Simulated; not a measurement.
# A defect in a wire: W wire along [110], 3 atoms a period, Co placed on top of one W

Wanted: the relaxed defect and the transmission past it, beside the channels of the perfect wire.

Calculated with an electronic-structure code; DFT PBE, plane waves, PAW; relaxation of a wire's period, in the first sound run; inputs show where later runs differ.

## Step 1: The starting structure

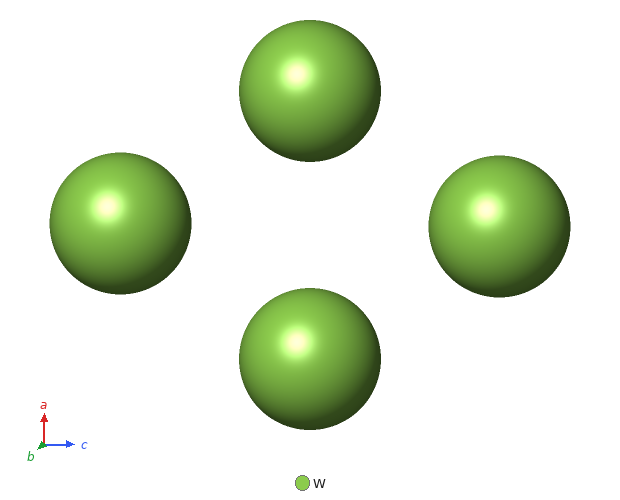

The starting structure, seen from the side, with the c axis across the page (tungsten green). Some periodic images of atoms are drawn too.

The cell holds 3 atoms: 3 W. Cell: a = 9.970 Å, b = 6.800 Å, c = 4.483 Å, α = 90.0°, β = 90.0°, γ = 90.0°. Vacuum lies along a and b. The structure's axis is c.

## Step 2: The relaxed wire

Band widths follow the bond lengths, so the wire is relaxed first. The atoms and the third cell vector are free; the box across stays fixed as vacuum. A Fermi-Dirac smearing is set since the result may be a metal. The pressure printed is a third of the stress's trace over the whole box, vacuum included; only the stress along the axis is relaxed.

The input, input.yaml:

```yaml
crystal:
  lattice:
    - [9.97, 0.0, 0.0]
    - [0.0, 6.8, 0.0]
    - [0.0, 0.0, 4.4830569927]
  atoms:
    - { symbol: W, position: [0.5, 0.5, 0.0] }
    - { symbol: W, position: [0.341023069, 0.5, 0.5] }
    - { symbol: W, position: [0.658976931, 0.5, 0.5] }
kpoints:
  mp_grid: { grid: [1, 1, 18] }
scf:
  occupations: { method: fermi_dirac, width: 0.05 }
hamiltonian:
  xc: pbe
relax:
  cell: { fix: [a, b, alpha, beta, gamma] }
  max_steps: 60
```

Launch:

```sh
$ dft run input.yaml --threads 4 --pin off --max-ram 16384MiB --backend cpu --events-out ev --progress --plain --runs-dir out
```

Numbers of over 12 decimals in the logs are rounded to 6 here.

Log:

```text
Engine: dft, aarch64-unknown-linux-gnu
Pseudopotentials: kind: paw
Pseudopotential: W, paw, valence charge 14, recommended cutoff 420 eV (normal), W.paw
Functional definition: PBE
  parameter kappa = 0.804
  parameter beta = 0.066725
  exchange = pbe_x(kappa = kappa, mu = beta*pi^2/3)
  correlation = pbe_c(beta = beta)
Crystal: 3 atoms, lattice volume = 303.933 Å³
Basis set: ecut = 420 eV, 5929 PW (Γ), exchange–correlation on 144×96×60 points (8 copies of the dense FFT grid, shifted against one another)
Bands: 26, of which v1, the nominal top of the filled ones, is band 21 counted from 1 (20 counted from 0)
Symmetry: 8 space group operations
Space group: Pmmm (ITA 47), of the structure as read, at distance tolerance 6.7e-5 Å
k-points: 10 of 18
Non-local potential: W, projectors of the file, l = 0: 3, l = 1: 2, l = 2: 2, l = 3: 1
PAW form: soft (Blöchl's): semilocal exchange-correlation on the pseudo side does not see the compensation charge
PAW one-centre angular grid: W, 590 points (default); XC on 64 Gauss nodes
Initial density: superposition of atomic densities (neutral atoms: chi_scale 0, normalization atom), corrected by the library's trained network
Initial wavefunctions: pseudopotential atomic-orbital guess
Functional: x = pbe(κ = 0.804, μ = 0.219515), c = pbe(β = 0.066725)
SCF iter   1: F=—  HF=-31139.080782 eV  |F-HF|=—  |Δ(HF+E_count)|=         —  Δρ=9.16e-3  dr2=3.45e-1  ethr=1.77e-3  ⟨swp⟩=5.7  Hψ=1026  notcnv=0
preconditioner: auto → LDOS  [metal: Δε(μ)=0.074 eV  Ē_g=2.036 eV  σ=0.050 eV  W_gap=0.35  n_scr=44 (ndim 8)  ℏωp=9.0 eV  f_vac=0.545  D(μ)=5.30/eV (n_scr^D=24)  β→1.0]
SCF iter   2: F=—  HF=-31139.179008 eV  |F-HF|=—  |Δ(HF+E_count)|=   9.82e-2  Δρ=1.65e-2  dr2=1.85e0  ethr=8.20e-4  ⟨swp⟩=4.0  Hψ=619  notcnv=0  recentre
SCF iter   3: F=—  HF=-31139.047565 eV  |F-HF|=—  |Δ(HF+E_count)|=   1.31e-1  Δρ=3.26e-3  dr2=6.40e-2  ethr=8.20e-4  ⟨swp⟩=2.3  Hψ=403  notcnv=0
SCF iter   4: F=—  HF=-31139.043301 eV  |F-HF|=—  |Δ(HF+E_count)|=   4.26e-3  Δρ=8.37e-4  dr2=4.55e-3  ethr=1.52e-4  ⟨swp⟩=1.7  Hψ=343  notcnv=0
SCF iter   5: F=—  HF=-31139.043085 eV  |F-HF|=—  |Δ(HF+E_count)|=   2.16e-4  Δρ=2.40e-4  dr2=2.37e-4  ethr=1.08e-5  ⟨swp⟩=2.0  Hψ=320  notcnv=0
SCF iter   6: F=—  HF=-31139.043120 eV  |F-HF|=—  |Δ(HF+E_count)|=   3.54e-5  Δρ=4.81e-5  dr2=1.37e-5  ethr=5.65e-7  ⟨swp⟩=2.0  Hψ=329  notcnv=0
SCF iter   7: F=—  HF=-31139.043104 eV  |F-HF|=—  |Δ(HF+E_count)|=   1.63e-5  Δρ=2.33e-5  dr2=1.38e-6  ethr=3.26e-8  ⟨swp⟩=2.0  Hψ=350  notcnv=0
SCF iter   8: F=—  HF=-31139.043106 eV  |F-HF|=—  |Δ(HF+E_count)|=   1.61e-6  Δρ=6.48e-6  dr2=3.78e-7  ethr=3.29e-9  ⟨swp⟩=2.1  Hψ=377  notcnv=0
SCF iter   9: F=-31139.043106 eV  HF=-31139.043106 eV  |F-HF|=1.96e-8  |Δ(HF+E_count)|=   9.37e-8  Δρ=1.64e-6  dr2=1.23e-8  ethr=2.38e-10  ⟨swp⟩=3.1  Hψ=1045  notcnv=0
SCF 1 converged in 9 iterations: F = -31139.043106 eV  dr2 = 1.23e-8
  greatest PAW one-centre occupation: 1.000 electrons in one spin orbital (limit 2), on the W atom at site 2 (counted from 0), in its partial waves of l = 0
relax step   1: F+E_penalty+E_count = -31139.04310565 eV  Δ(F+E_penalty+E_count) = +0.000e0 eV  max|allowed force component| = 5.159e0 eV/Å  Δτ_max = 0.0000 Å  P = -6.670 GPa  Ω = 303.933 Å³  fix = [a, b, alpha, beta, gamma]  reactions: a -8.543, b -0.534 GPa  (9 SCF iters, dr2 threshold 1.00e-7 eV, accepted)
Crystal: 3 atoms, lattice volume = 298.670 Å³
Basis set: ecut = 420 eV, 5833 PW (Γ), exchange–correlation on 144×96×60 points (8 copies of the dense FFT grid, shifted against one another)
Initial density: handed on by an earlier stage of this run
Initial wavefunctions: those handed on with the density
SCF iter   1: F=—  HF=-31141.497327 eV  |F-HF|=—  |Δ(HF+E_count)|=         —  Δρ=1.99e-2  dr2=3.29e0  ethr=3.10e-3  ⟨swp⟩=8.8  Hψ=1309  notcnv=0
preconditioner: auto → LDOS  [metal: Δε(μ)=0.048 eV  Ē_g=2.737 eV  σ=0.050 eV  W_gap=0.23  n_scr=44 (ndim 8)  ℏωp=9.1 eV  f_vac=0.572  D(μ)=4.78/eV (n_scr^D=24)  β→1.0]
SCF iter   2: F=—  HF=-31141.956954 eV  |F-HF|=—  |Δ(HF+E_count)|=   4.60e-1  Δρ=2.92e-2  dr2=8.54e0  ethr=3.10e-3  ⟨swp⟩=3.1  Hψ=517  notcnv=0  recentre
SCF iter   3: F=—  HF=-31141.263201 eV  |F-HF|=—  |Δ(HF+E_count)|=   6.94e-1  Δρ=4.87e-3  dr2=1.26e-1  ethr=3.10e-3  ⟨swp⟩=2.5  Hψ=447  notcnv=0
SCF iter   4: F=—  HF=-31141.253097 eV  |F-HF|=—  |Δ(HF+E_count)|=   1.01e-2  Δρ=8.60e-4  dr2=5.39e-3  ethr=2.99e-4  ⟨swp⟩=2.1  Hψ=383  notcnv=0
SCF iter   5: F=—  HF=-31141.253263 eV  |F-HF|=—  |Δ(HF+E_count)|=   1.66e-4  Δρ=3.06e-4  dr2=6.45e-4  ethr=1.28e-5  ⟨swp⟩=2.0  Hψ=302  notcnv=0
SCF iter   6: F=—  HF=-31141.253359 eV  |F-HF|=—  |Δ(HF+E_count)|=   9.57e-5  Δρ=9.57e-5  dr2=6.54e-5  ethr=1.53e-6  ⟨swp⟩=2.2  Hψ=333  notcnv=0
SCF iter   7: F=—  HF=-31141.253333 eV  |F-HF|=—  |Δ(HF+E_count)|=   2.53e-5  Δρ=6.56e-5  dr2=2.59e-5  ethr=1.56e-7  ⟨swp⟩=2.1  Hψ=434  notcnv=0
SCF iter   8: F=—  HF=-31141.253327 eV  |F-HF|=—  |Δ(HF+E_count)|=   6.22e-6  Δρ=2.52e-5  dr2=4.29e-6  ethr=6.16e-8  ⟨swp⟩=2.3  Hψ=406  notcnv=0
SCF iter   9: F=-31141.253327 eV  HF=-31141.253327 eV  |F-HF|=6.72e-8  |Δ(HF+E_count)|=   8.10e-8  Δρ=4.23e-6  dr2=1.23e-7  ethr=7.14e-10  ⟨swp⟩=3.8  Hψ=1045  notcnv=0
SCF 2 converged in 9 iterations: F = -31141.253327 eV  dr2 = 1.23e-7
relax step   2: F+E_penalty+E_count = -31141.25332717 eV  Δ(F+E_penalty+E_count) = -2.210e0 eV  max|allowed force component| = 4.256e0 eV/Å  Δτ_max = 0.1956 Å  P = -4.851 GPa  Ω = 298.670 Å³  energy of the carried Pulay correction = +2.490e-4 eV  fix = [a, b, alpha, beta, gamma]  reactions: a -6.221, b -0.575 GPa  (9 SCF iters, dr2 threshold 3.00e-7 eV, accepted)
Crystal: 3 atoms, lattice volume = 295.034 Å³
Basis set: ecut = 420 eV, 5773 PW (Γ), exchange–correlation on 144×96×60 points (8 copies of the dense FFT grid, shifted against one another)
SCF iter   1: F=—  HF=-31142.566703 eV  |F-HF|=—  |Δ(HF+E_count)|=         —  Δρ=1.60e-2  dr2=1.48e0  ethr=3.10e-3  ⟨swp⟩=8.6  Hψ=1222  notcnv=0
preconditioner: auto → LDOS  [metal: Δε(μ)=0.081 eV  Ē_g=3.343 eV  σ=0.050 eV  W_gap=0.34  n_scr=44 (ndim 8)  ℏωp=9.2 eV  f_vac=0.593  D(μ)=4.80/eV (n_scr^D=24)  β→1.0]
SCF iter   2: F=—  HF=-31142.414259 eV  |F-HF|=—  |Δ(HF+E_count)|=   1.52e-1  Δρ=6.79e-3  dr2=2.55e-1  ethr=3.10e-3  ⟨swp⟩=2.9  Hψ=497  notcnv=0
SCF iter   3: F=—  HF=-31142.388854 eV  |F-HF|=—  |Δ(HF+E_count)|=   2.54e-2  Δρ=2.39e-3  dr2=3.34e-2  ethr=6.06e-4  ⟨swp⟩=3.0  Hψ=500  notcnv=0
SCF iter   4: F=—  HF=-31142.383509 eV  |F-HF|=—  |Δ(HF+E_count)|=   5.35e-3  Δρ=1.35e-3  dr2=1.19e-2  ethr=7.96e-5  ⟨swp⟩=2.2  Hψ=477  notcnv=0
SCF iter   5: F=—  HF=-31142.383012 eV  |F-HF|=—  |Δ(HF+E_count)|=   4.97e-4  Δρ=2.61e-4  dr2=4.42e-4  ethr=2.84e-5  ⟨swp⟩=1.7  Hψ=316  notcnv=0
SCF iter   6: F=—  HF=-31142.383127 eV  |F-HF|=—  |Δ(HF+E_count)|=   1.15e-4  Δρ=8.78e-5  dr2=4.68e-5  ethr=1.05e-6  ⟨swp⟩=2.0  Hψ=335  notcnv=0
SCF iter   7: F=—  HF=-31142.383129 eV  |F-HF|=—  |Δ(HF+E_count)|=   1.33e-6  Δρ=2.46e-5  dr2=4.31e-6  ethr=1.11e-7  ⟨swp⟩=2.0  Hψ=356  notcnv=0
SCF iter   8: F=-31142.383129 eV  HF=-31142.383129 eV  |F-HF|=7.18e-8  |Δ(HF+E_count)|=   4.93e-7  Δρ=6.87e-6  dr2=1.62e-7  ethr=7.14e-10  ⟨swp⟩=4.0  Hψ=1120  notcnv=0
SCF 3 converged in 8 iterations: F = -31142.383129 eV  dr2 = 1.62e-7
relax step   3: F+E_penalty+E_count = -31142.38312913 eV  Δ(F+E_penalty+E_count) = -1.130e0 eV  max|allowed force component| = 1.129e-2 eV/Å  Δτ_max = 0.1950 Å  P = -0.702 GPa  Ω = 295.034 Å³  energy of the carried Pulay correction = +4.253e-4 eV  fix = [a, b, alpha, beta, gamma]  reactions: a +0.094, b -0.621 GPa  (8 SCF iters, dr2 threshold 3.00e-7 eV, accepted)
[...]
relax step   4: F+E_penalty+E_count = -31142.42707771 eV  Δ(F+E_penalty+E_count) = -4.395e-2 eV  max|allowed force component| = 7.943e-2 eV/Å  Δτ_max = 0.0234 Å  P = -0.458 GPa  Ω = 288.836 Å³  energy of the carried Pulay correction = +7.344e-4 eV  fix = [a, b, alpha, beta, gamma]  reactions: a +0.021, b -0.633 GPa  (7 SCF iters, dr2 threshold 3.00e-7 eV, accepted)
[...]
relax step   5: F+E_penalty+E_count = -31142.43729148 eV  Δ(F+E_penalty+E_count) = -1.021e-2 eV  max|allowed force component| = 1.131e-1 eV/Å  Δτ_max = 0.0170 Å  P = -0.291 GPa  Ω = 284.472 Å³  energy of the carried Pulay correction = +9.587e-4 eV  fix = [a, b, alpha, beta, gamma]  reactions: a -0.024, b -0.637 GPa  (7 SCF iters, dr2 threshold 3.00e-7 eV, accepted)
[...]
relax step   6: F+E_penalty+E_count = -31142.43765713 eV  Δ(F+E_penalty+E_count) = -3.656e-4 eV  max|allowed force component| = 7.706e-2 eV/Å  Δτ_max = 0.0034 Å  P = -0.097 GPa  Ω = 283.839 Å³  energy of the carried Pulay correction = +9.917e-4 eV  fix = [a, b, alpha, beta, gamma]  reactions: a +0.241, b -0.639 GPa  (6 SCF iters, dr2 threshold 3.00e-7 eV, accepted)
[...]
relax step   7: F+E_penalty+E_count = -31142.43783499 eV  Δ(F+E_penalty+E_count) = -1.779e-4 eV  max|allowed force component| = 1.265e-3 eV/Å  Δτ_max = 0.0020 Å  P = -0.168 GPa  Ω = 283.931 Å³  energy of the carried Pulay correction = +9.869e-4 eV  fix = [a, b, alpha, beta, gamma]  reactions: a +0.132, b -0.638 GPa  (5 SCF iters, dr2 threshold 3.00e-7 eV, accepted)
Initial wavefunctions: pseudopotential atomic-orbital guess (no wavefunctions were taken with the density)
iter 1 solved again at ethr=3.85e-7 eV; its pass at ethr=3.10e-3 eV (dr2=1.62e-4 eV) is discarded
SCF iter   1: F=—  HF=-31142.436574 eV  |F-HF|=—  |Δ(HF+E_count)|=         —  Δρ=8.50e-5  dr2=2.98e-6  ethr=3.85e-7  ⟨swp⟩=3.8  Hψ=1869  notcnv=0
preconditioner: auto → LDOS  [metal: Δε(μ)=0.030 eV  Ē_g=3.302 eV  σ=0.050 eV  W_gap=0.15  n_scr=44 (ndim 8)  ℏωp=9.3 eV  f_vac=0.584  D(μ)=5.54/eV (n_scr^D=34)  β→1.0]
SCF iter   2: F=—  HF=-31142.436667 eV  |F-HF|=—  |Δ(HF+E_count)|=   9.26e-5  Δρ=1.01e-5  dr2=1.97e-7  ethr=7.09e-9  ⟨swp⟩=2.2  Hψ=477  notcnv=0
SCF iter   3: F=—  HF=-31142.436666 eV  |F-HF|=—  |Δ(HF+E_count)|=   2.11e-8  Δρ=7.12e-6  dr2=3.31e-7  ethr=4.70e-10  ⟨swp⟩=2.0  Hψ=477  notcnv=0
SCF iter   4: F=—  HF=-31142.436666 eV  |F-HF|=—  |Δ(HF+E_count)|=   3.37e-8  Δρ=1.36e-6  dr2=5.12e-9  ethr=4.70e-10  ⟨swp⟩=2.0  Hψ=339  notcnv=0
SCF iter   5: F=—  HF=-31142.436666 eV  |F-HF|=—  |Δ(HF+E_count)|=  2.51e-10  Δρ=8.72e-7  dr2=5.35e-9  ethr=1.22e-11  ⟨swp⟩=2.0  Hψ=446  notcnv=0
SCF iter   6: F=—  HF=-31142.436666 eV  |F-HF|=—  |Δ(HF+E_count)|=  2.40e-10  Δρ=1.90e-7  dr2=1.69e-10  ethr=1.22e-11  ⟨swp⟩=2.0  Hψ=316  notcnv=0
SCF iter   7: F=-31142.436666 eV  HF=-31142.436666 eV  |F-HF|=1.09e-11  |Δ(HF+E_count)|=  3.64e-12  Δρ=6.98e-8  dr2=2.87e-11  ethr=1.00e-12  ⟨swp⟩=6.9  Hψ=1256  notcnv=0
SCF 8 converged in 7 iterations: F = -31142.436666 eV  dr2 = 2.87e-11
relax step   8: F+E_penalty+E_count = -31142.43666646 eV  Δ(F+E_penalty+E_count) = +1.169e-3 eV  max|allowed force component| = 9.270e-4 eV/Å  Δτ_max = 0.0000 Å  P = -0.167 GPa  Ω = 283.931 Å³  fix = [a, b, alpha, beta, gamma]  reactions: a +0.135, b -0.638 GPa  stress off target by 4.78e-5 GPa on what of the cell is left free  SCF on the basis re-selected at this cell (its energy is not comparable with the rows above)  (7 SCF iters)
basis re-selected at this cell: Δ(F+E_penalty+E_count) = +1.169e-3 eV, ΔP = +0.001 GPa vs the last step (what re-selecting the basis moved, of the pressure what is left beyond the Pulay correction that the steps carried, after the strain that the cell walked since its last selection, with what the two solves' SCF thresholds leave and, on support functions, any second-order correction that the steps lacked; it is no m [...]
SCF converged after 7 iterations
Free energy (F): -31142.436666 eV
Harris-Foulkes:  -31142.436666 eV  (|F-HF|=1.09e-11)
Internal energy: -31142.392816 eV  (E = F + TS)
E sigma→0 (E₀):  -31142.414741 eV
Entropy (-TS):   -0.043850 eV (-14.617 meV/atom)
Fermi energy:    0.664191 eV
--- Per-component energies (eV) ---
  E_band       = -1150.969008
  E_kinetic    = 1337.210647
  E_local      = -10107.971911  (includes V_loc(G=0)·N_el)
  E_nonlocal   = 16.587721
  E_hartree    = 4339.788757
  E_xc         = -788.007377
  E_vxc        = -699.337226  (∫ρ·V_xc dr)
  E_paw        = -25690.089245  (= ΣΔE_a)
  E_vpaw       = -377.035727  (= ΣTr[D̂ρ^β])
  E_aug_tail   = -0.000186  (compensation charges beyond the density's cutoff)
  E_ewald      = -249.911222
  E_smearing   = -0.043850  (= −TS)
  E_closure    = -0.000000  (closes the sum)
  Σ components = -31142.436666   (vs F -31142.436666, Δ=0.00e0)
--- Forces (eV/Å), atoms counted from 1 ---
  atom   1  W     -0.00000000    -0.00000000     0.00000000
  atom   2  W      0.00092697     0.00000000     0.00000000
  atom   3  W     -0.00092697    -0.00000000    -0.00000000
  max |Σ_I F_I| component: 6.31e-29 eV/Å
--- Stress (GPa, compression-positive) ---
        0.135163      -0.000000       0.000000
       -0.000000      -0.637616       0.000000
        0.000000       0.000000       0.000048
  P = ⅓ Tr σ = -0.1675 GPa (-1.675 kbar)
--- Relaxed structure (7 steps of the walk, 7 accepted, 1 SCFs on fresh bases) ---
  F+E_penalty+E_count = -31142.43666646 eV   max|allowed force component| = 9.270e-4 eV/Å   (the final SCF, on the basis selected at the relaxed cell)
  cell:  # Å, volume = 283.9305 Å³
    - [9.97, 0, 0]
    - [0, 6.8, 0]
    - [0, 0, 4.188013]
  atoms:
    - { symbol: W, position: [0.5, 0.500000, 0] }
    - { symbol: W, position: [0.376281, 0.500000, 0.5] }
    - { symbol: W, position: [0.623719, 0.500000, 0.5] }
```

Elapsed: 9.1 s, on 4 threads of Arm Neoverse V1, shared host; peak memory 0.57 GiB.

The steps of the relaxation:

| step | energy less that of the first step (eV) | largest force component (eV/Å) | pressure (GPa) | volume (Å³) |
| --- | --- | --- | --- | --- |
| 1 | 0.0000 | 5.1594 | -6.67 | 303.93 |
| 2 | -2.2102 | 4.2557 | -4.85 | 298.67 |
| 3 | -3.3400 | 0.0113 | -0.70 | 295.03 |
| 4 | -3.3840 | 0.0794 | -0.46 | 288.84 |
| 5 | -3.3942 | 0.1131 | -0.29 | 284.47 |
| 6 | -3.3946 | 0.0771 | -0.10 | 283.84 |
| 7 | -3.3947 | 0.0013 | -0.17 | 283.93 |
| 8* | -3.3936 | 0.0009 | -0.17 | 283.93 |

Relaxation steps marked * repeat the geometry before them on a plane-wave basis chosen anew for their cell, so energy and pressure can jump there.

The run keeps the 8 symmetry operations that it works with, so distortions that break them were not tested.

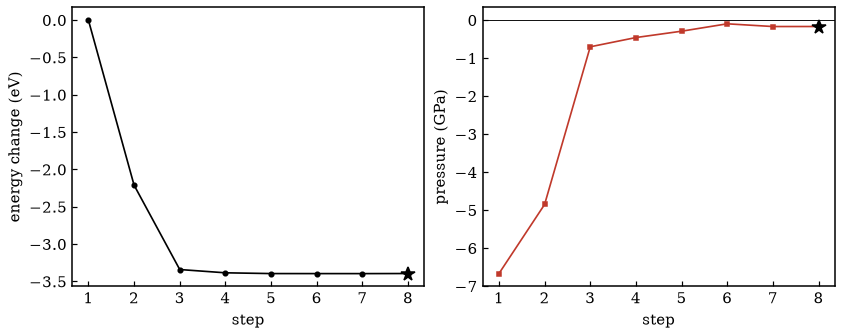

Energy and pressure along the relaxation. Stars mark steps on a basis chosen anew.

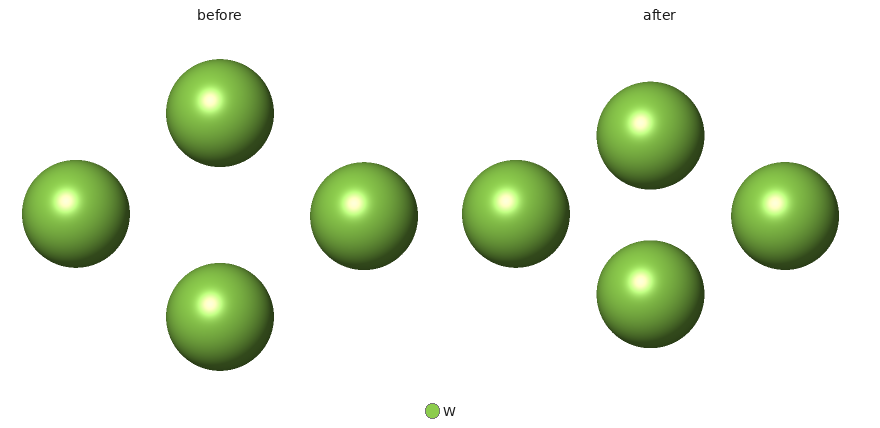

The structure before and after the relaxation, drawn at the same scale.

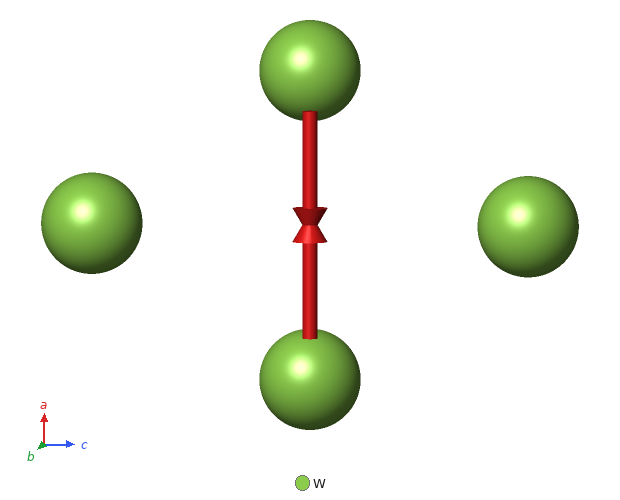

Displacements in the relaxation, exaggerated, measured against the changing cell; the longest in the cell stands for 0.35 Å. Some periodic images of atoms are drawn too.

```
cell as run  before  after  change
      c (Å)   4.483  4.188  -6.6 %
```

The atoms that moved most (Å, along periodic axes as changes of fractional coordinates times the final cell, across vacuum about the mean position):

| atom | dx | dy | dz | length |
| --- | --- | --- | --- | --- |
| W3 | -0.352 | 0.000 | 0.000 | 0.352 |
| W2 | 0.352 | 0.000 | 0.000 | 0.352 |

The relaxed structure:

```
W
1.0
     9.97000    0.00000    0.00000
     0.00000    6.80000    0.00000
     0.00000    0.00000    4.18801
W
3
Direct
  0.50000 0.50000 0.00000
  0.37628 0.50000 0.50000
  0.62372 0.50000 0.50000
```

This step gave:

| Quantity | Value |
| --- | --- |
| energy at zero smearing | -31142.4147 eV |
| cell length along the wire | 4.188 Å |

The cell's length comes to 4.188 Å with spin left out.

(Part 1 of 5 ends here.)

[Logs are printed without paths, hosts, clocks, repeated set-up lines and the standing remarks that a program may print on its own settings, such as how far it seeks lower states.]

[Hosts, paths, dates, database ids (printed as entryN), source tags and the programs' standing remarks are cut or masked in the printed files.]
